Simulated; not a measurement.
**What a change does: single-point calculation on SrTl**

System: SrTl (Fm-3m, 2 atoms in the cell).
Method of the first run: DFT with r2SCAN, PAW plane waves, no spin polarisation.

The structure is a generated one, with these elements put on the sites of a known structure type; it need not be a known phase. Text and figures count atoms from 1; the logs count them from 0 in places.

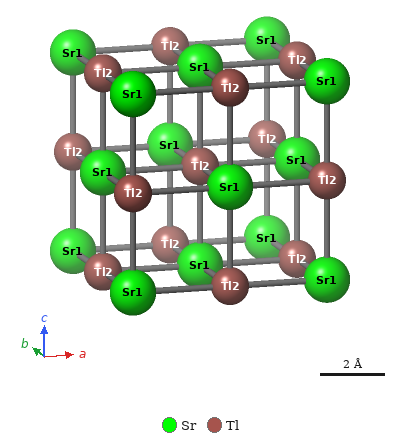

The structure as given in the input (ball-and-stick view of the cell 4 times as large as that of the calculation, set on its symmetry axes, seen slightly off an axis; atoms are numbered from 1 in the order of the input). Near neighbours in the crystal (not all of them lie inside the picture): Sr has 6 Tl at 3.18 Å; Tl has 6 Sr at 3.18 Å.

The input, the first run:
```yaml
crystal:
  lattice:
    - [0.0, 3.181203, 3.181203]
    - [3.181203, 0.0, 3.181203]
    - [3.181203, 3.181203, 0.0]
  atoms:
    - { symbol: Sr, position: [0.0, 0.0, 0.0] }
    - { symbol: Tl, position: [0.5, 0.5, 0.5] }
  symmetry: { tolerance: 0.0003 }
kpoints:
  mp_grid: { grid: [5, 5, 5], shift: [0, 0, 0] }
magnetization:
  spin_polarized: false
scf:
  occupations: { method: fermi_dirac }
hamiltonian:
  pseudopotentials: { kind: paw }
  xc: r2scan
basis:
  ecutwfc: 500
output:
  forces: true
  stress: true
  eigenvalues: true
```

Command:
```bash
dft run input.yaml --threads 1 --pin off --max-ram 2560MiB --backend cpu --events-out ev --progress --plain --runs-dir out
```

Hardware: 1 thread of Arm Neoverse V2, 24 GiB of memory available, shared host.

Output, shortened to warnings, some set-up lines, iterations and results (the first run):
```
Basis set: ecut = 500 eV, 1639 PW (Γ), exchange–correlation on 144×144×144 points (64 copies of the dense FFT grid, shifted against one another)
Symmetry: 48 space group operations
k-points: 10 of 125
Initial density: superposition of atomic densities (neutral atoms: chi_scale 0, normalization atom), corrected by the library's trained network
[...]
SCF iter   1: F=—  HF=-15013.798053 eV  |F-HF|=—  |Δ(HF+E_count)|=         —  Δρ=6.41e-3  dr2=2.40e-2  dr2_τ=1.59e-2  ethr=1.77e-3  ⟨swp⟩=7.3  Hψ=1099  notcnv=0
SCF iter   2: F=—  HF=-15013.846300 eV  |F-HF|=—  |Δ(HF+E_count)|=   4.82e-2  Δρ=1.85e-3  dr2=1.32e-3  dr2_τ=1.10e-3  ethr=1.04e-4  ⟨swp⟩=2.1  Hψ=385  notcnv=0  defer=1
SCF iter   3: F=—  HF=-15013.846937 eV  |F-HF|=—  |Δ(HF+E_count)|=   6.37e-4  Δρ=1.05e-3  dr2=3.13e-4  dr2_τ=4.44e-5  ethr=5.72e-6  ⟨swp⟩=2.2  Hψ=245  notcnv=0  defer=1
SCF iter   4: F=—  HF=-15013.847253 eV  |F-HF|=—  |Δ(HF+E_count)|=   3.15e-4  Δρ=1.14e-4  dr2=6.98e-6  dr2_τ=7.66e-7  ethr=1.36e-6  ⟨swp⟩=2.2  Hψ=276  notcnv=0  defer=1
SCF iter   5: F=—  HF=-15013.847241 eV  |F-HF|=—  |Δ(HF+E_count)|=   1.19e-5  Δρ=1.17e-5  dr2=1.15e-7  dr2_τ=2.98e-8  ethr=3.04e-8  ⟨swp⟩=2.0  Hψ=260  notcnv=0  defer=1
SCF iter   6: F=-15013.847241 eV  HF=-15013.847241 eV  |F-HF|=2.31e-8  |Δ(HF+E_count)|=   9.28e-8  Δρ=5.63e-6  dr2=1.21e-8  dr2_τ=7.03e-10  ethr=4.35e-10  ⟨swp⟩=7.3  Hψ=891  …
SCF 1 converged in 6 iterations: F = -15013.847241 eV  dr2 = 1.21e-8
SCF converged after 6 iterations
Free energy (F): -15013.847241 eV
Harris-Foulkes:  -15013.847241 eV  (|F-HF|=2.31e-8)
Internal energy: -15013.781222 eV  (E = F + TS)
E sigma→0 (E₀):  -15013.814231 eV
Entropy (-TS):   -0.066019 eV (-33.009 meV/atom)
Fermi energy:    9.219317 eV
--- Per-component energies (eV) ---
  E_band       = -114.789241
  E_kinetic    = 583.234523
  E_local      = -1638.373666  (includes V_loc(G=0)·N_el)
  E_nonlocal   = 518.457354
  E_hartree    = 528.713014
  E_xc         = -382.947192
  E_vxc        = -336.020280  (∫ρ·V_xc dr)
  E_paw        = -12907.478712  (= ΣΔE_a)
  E_vpaw       = -321.318684  (= ΣTr[D̂ρ^β])
  E_aug_tail   = 0.000016  (compensation charges beyond the density's cutoff)
  E_vtau       = 21.803466  (kinetic-family band-sum trace: ∫τ·v_τ [+ j·A + Jᵃ·Aᵃ] dr)
  E_ewald      = -1716.280285
  E_core_change = 0.893724  (= ΣΔE_core)
  E_smearing   = -0.066019  (= −TS)
  E_closure    = -0.000000  (closes the sum)
  Σ components = -15013.847241   (vs F -15013.847241, Δ=0.00e0)
--- Forces (eV/Å), atoms counted from 1 ---
  atom   1  Sr    -0.00000000     0.00000000     0.00000000
  atom   2  Tl     0.00000000     0.00000000     0.00000000
  max |Σ_I F_I| component: 5.09e-29 eV/Å
--- Stress (GPa, compression-positive) ---
        7.680467      -0.000000       0.000000
       -0.000000       7.680467      -0.000000
        0.000000      -0.000000       7.680467
  P = ⅓ Tr σ = 7.6805 GPa (76.805 kbar)
```

The input of the second run differs as follows (lines with − go, lines with + come):
```diff
+  n_extra_bands: 32
-  ecutwfc: 500
+  ecutwfc: "33.1 Ry"
```

Predict how the results change.

The free energy of the second run is 0.50 meV per atom higher, which comes mainly from the change of cutoff or grids; a solver setting shouldn't move a converged energy. More plane waves can only lower the energy of a fixed Hamiltonian, so the higher cutoff gives the lower value. The number of SCF iterations is the same. The plane waves at Γ go from 1639 to 1411.

Output, shortened to warnings, some set-up lines, iterations and results (the second run):
```
Warning: basis.ecutwfc = 450.3484423711014 eV is below the records' recommended 500 eV, and the density's cutoff is lower with it unless basis.ecutrho_ratio is high enough to keep the records' density cutoff: compare with a run at a higher cutoff
Basis set: ecut = 450.3484423711014 eV, 1411 PW (Γ), exchange–correlation on 128×128×128 points (64 copies of the dense FFT grid, shifted against one another)
Symmetry: 48 space group operations
k-points: 10 of 125
Initial density: superposition of atomic densities (neutral atoms: chi_scale 0, normalization atom), corrected by the library's trained network
[...]
SCF iter   1: F=—  HF=-15013.796856 eV  |F-HF|=—  |Δ(HF+E_count)|=         —  Δρ=6.43e-3  dr2=2.39e-2  dr2_τ=1.59e-2  ethr=1.77e-3  ⟨swp⟩=7.9  Hψ=2394  notcnv=0  defer=189
SCF iter   2: F=—  HF=-15013.845304 eV  |F-HF|=—  |Δ(HF+E_count)|=   4.84e-2  Δρ=1.76e-3  dr2=1.24e-3  dr2_τ=1.12e-3  ethr=1.04e-4  ⟨swp⟩=2.1  Hψ=682  notcnv=0  defer=241
SCF iter   3: F=—  HF=-15013.845933 eV  |F-HF|=—  |Δ(HF+E_count)|=   6.29e-4  Δρ=9.92e-4  dr2=2.98e-4  dr2_τ=3.93e-5  ethr=5.40e-6  ⟨swp⟩=2.8  Hψ=318  notcnv=0  defer=241
SCF iter   4: F=—  HF=-15013.846234 eV  |F-HF|=—  |Δ(HF+E_count)|=   3.00e-4  Δρ=1.30e-4  dr2=9.11e-6  dr2_τ=9.00e-7  ethr=1.29e-6  ⟨swp⟩=2.9  Hψ=311  notcnv=0  defer=241
SCF iter   5: F=—  HF=-15013.846242 eV  |F-HF|=—  |Δ(HF+E_count)|=   8.34e-6  Δρ=1.44e-5  dr2=1.96e-7  dr2_τ=2.00e-8  ethr=3.96e-8  ⟨swp⟩=2.1  Hψ=304  notcnv=0  defer=241
SCF iter   6: F=-15013.846242 eV  HF=-15013.846242 eV  |F-HF|=2.74e-8  |Δ(HF+E_count)|=   8.33e-8  Δρ=7.20e-6  dr2=2.29e-8  dr2_τ=1.03e-9  ethr=4.35e-10  ⟨swp⟩=14.6  Hψ=3168  …
SCF 1 converged in 6 iterations: F = -15013.846242 eV  dr2 = 2.29e-8
SCF converged after 6 iterations
Free energy (F): -15013.846242 eV
Harris-Foulkes:  -15013.846242 eV  (|F-HF|=2.74e-8)
Internal energy: -15013.780226 eV  (E = F + TS)
E sigma→0 (E₀):  -15013.813234 eV
Entropy (-TS):   -0.066016 eV (-33.008 meV/atom)
Fermi energy:    9.219318 eV
--- Per-component energies (eV) ---
  E_band       = -114.782032
  E_kinetic    = 583.211233
  E_local      = -1638.368475  (includes V_loc(G=0)·N_el)
  E_nonlocal   = 518.480364
  E_hartree    = 528.709846
  E_xc         = -382.939787
  E_vxc        = -336.006052  (∫ρ·V_xc dr)
  E_paw        = -12907.486879  (= ΣΔE_a)
  E_vpaw       = -321.324760  (= ΣTr[D̂ρ^β])
  E_aug_tail   = 0.000032  (compensation charges beyond the density's cutoff)
  E_vtau       = 21.802889  (kinetic-family band-sum trace: ∫τ·v_τ [+ j·A + Jᵃ·Aᵃ] dr)
  E_ewald      = -1716.280285
  E_core_change = 0.893724  (= ΣΔE_core)
  E_smearing   = -0.066016  (= −TS)
  E_closure    = -0.000000  (closes the sum)
  Σ components = -15013.846242   (vs F -15013.846242, Δ=0.00e0)
--- Forces (eV/Å), atoms counted from 1 ---
  atom   1  Sr    -0.00000000     0.00000000     0.00000000
  atom   2  Tl     0.00000000     0.00000000     0.00000000
  max |Σ_I F_I| component: 6.07e-29 eV/Å
--- Stress (GPa, compression-positive) ---
        7.677943      -0.000000       0.000000
       -0.000000       7.677943      -0.000000
       -0.000000       0.000000       7.677943
  P = ⅓ Tr σ = 7.6779 GPa (76.779 kbar)
```

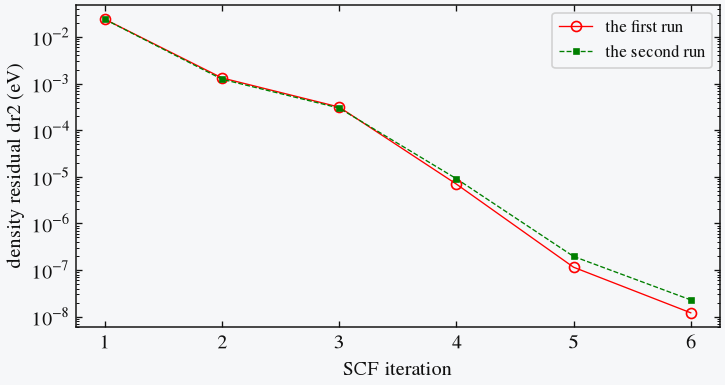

Convergence of the two runs: density residual dr2 against the SCF iteration. The first run takes 6 iterations in all, and the second run takes 6.

The two runs side by side:

```tsv
quantity	the first run	the second run
outcome	converged	converged
free energy per atom (eV)	−7506.9236	−7506.9231
energy per atom, smearing taken to zero (eV)	−7506.9071	−7506.9066
pressure (GPa)	7.68	7.68
largest force (eV/Å)	0.000	0.000
SCF iterations	6	6
irreducible k-points	10	10
plane waves at Γ	1639	1411
wall time (shared host)	2.7 s	3.2 s
```

For both runs: Spin–orbit coupling is left out, which matters for Tl. For the first run: The cell is under a pressure of 7.7 GPa at this level, so it is not at its equilibrium volume. For the second run: Warnings: the cutoff is below the recommended one.
